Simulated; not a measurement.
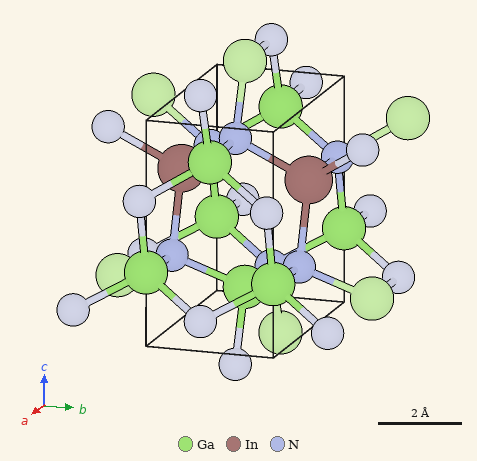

The figure gives a ball-and-stick picture of the atoms, viewed slightly off an axis. The outline marks the conventional unit cell. Atoms just outside the outline that bond to atoms inside are added, in fainter colours.

InGa3N4, space group Pm (No. 6), a = 5.32 Å, b = 3.26 Å, c = 5.69 Å, α = 90.00°, β = 90.12°, γ = 90.00°.

The calculation: difference of finished runs, DFT, PBE, plane waves, PAW, with E_cut = 420 eV.

Question: What does the calculation say: metal or gapped?

Answer: A semiconductor at this level, with a gap of 1.00 eV.

Starting structure: a structure type filled with these elements by a generator (whether the compound takes this form wasn't checked). Earlier steps of the study, as a rule a relaxation of our own, may have changed the cell and positions, so they can lie some per cent off the listed ones. It was run through an electronic-structure code as a DFT input.
